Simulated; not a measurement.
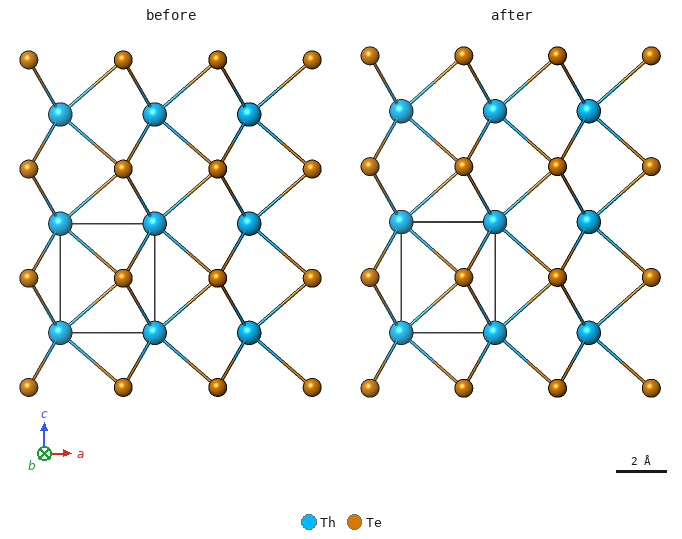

The structure of crystalline ThTe (built on the WC type) (coarse preliminary run) before (left) and after (right) a relaxation, at one scale.

A ball-and-stick model of the cell of the calculation, repeated 2 × 1 × 2 with one cell outlined, seen along the b axis.

Case: volume 36.477 Å^3/atom.

The calculation used DFT LDA, scalar-relativistic, plane waves, PAW. Set-up: plane-wave cutoff 420 eV; k-point mesh 6 × 6 × 4; occupations gaussian; smearing width 0.05 eV; no spin polarisation; cell relaxed at fixed volume; force threshold 0.04 eV/Å; at most 40 steps.

What changed between the two?

The atoms keep their places relative to the cell (all moves are under 0.005 Å). The drawn cell changes at constant volume: a = b 4.382 → 4.350 Å (−0.7 %), c 4.387 → 4.452 Å (+1.5 %). Near-neighbour distances that change, for instance: Te–Th 3.348 → 3.356 Å. The space group stays P-6m2 (No. 187). Over 1 accepted move (2 points after the start) the energy falls by 2.4 meV per atom. All forces vanish by symmetry, so only the cell relaxes. The pressure goes from −10.90 to −11.05 GPa. The SCF was repeated once at an unchanged geometry on a basis and grid sized afresh for the cell, which shifted the energy by less than 0.05 meV per atom at most. Cost: 5.9 s on 4 threads of Arm Neoverse N1 (shared host), peak memory 0.46 GiB.
